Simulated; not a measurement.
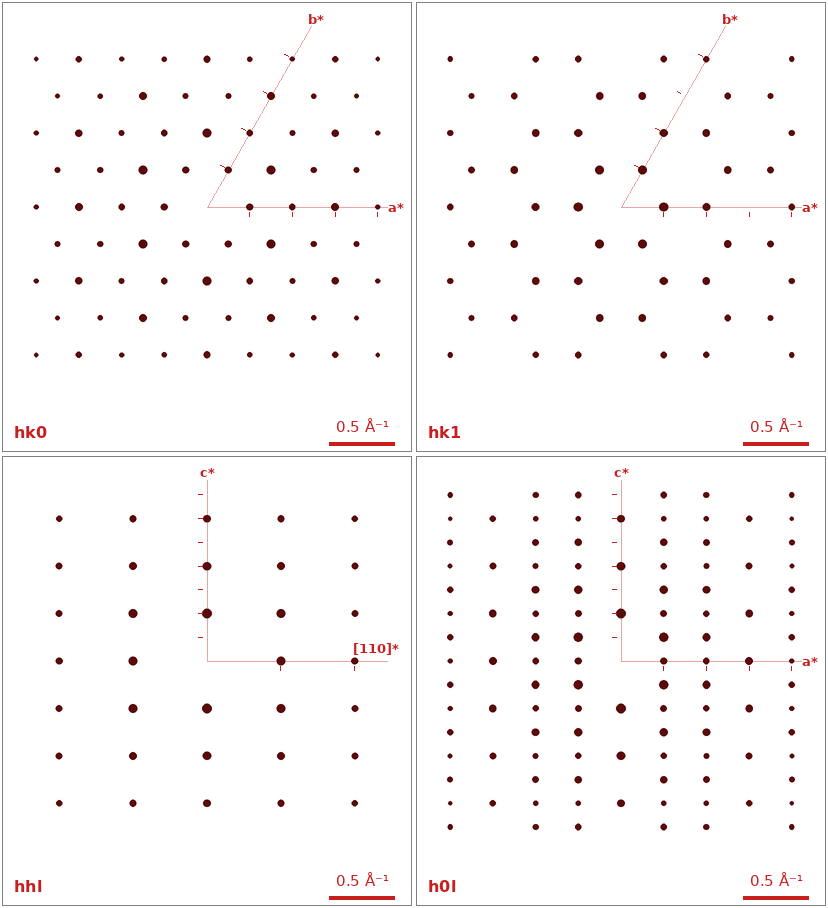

Simulated precession-type sections (X-rays; kinematic intensities, B = 0.5 Å²). The ticks mark integer indices of the conventional cell.

The compound is Hg. Structure: the input geometry of an electronic-structure calculation (not necessarily at equilibrium); the starting structure was generated, so it need not be a known form of this composition.

Q: What cell do the layers give?

A: a* = 0.333, b* = 0.333, c* = 0.185 Å⁻¹, γ* = 60°; the cell is hexagonal with a = 3.46 Å, c = 5.40 Å (hexagonal axes).

Q: Which reflection conditions do the layers show?

A: Reflections are present only under these conditions. hkl: no condition; hk0: no condition; h0l: no condition; hhl: l = 2n; 00l: l = 2n. The lattice is primitive (P). Further gaps, such as 0 3 1, 3 0 1, 3 0 3, come from atoms on special positions, not from the group's general conditions.

Q: Which space groups fit?

A: The intensities have Laue symmetry 6/mmm (the hk0 layer shows 6mm, hk1 shows 6mm). With these conditions the candidates are P6_3mc (No. 186), P-62c (No. 190), P6_3/mmc (No. 194). Diffraction geometry alone does not choose among them; the structure has P6_3/mmc.

Timing: the r2SCAN single point behind this (2 atoms in its input) took 22 s on 2 threads (processor not recorded). The program was a development build.
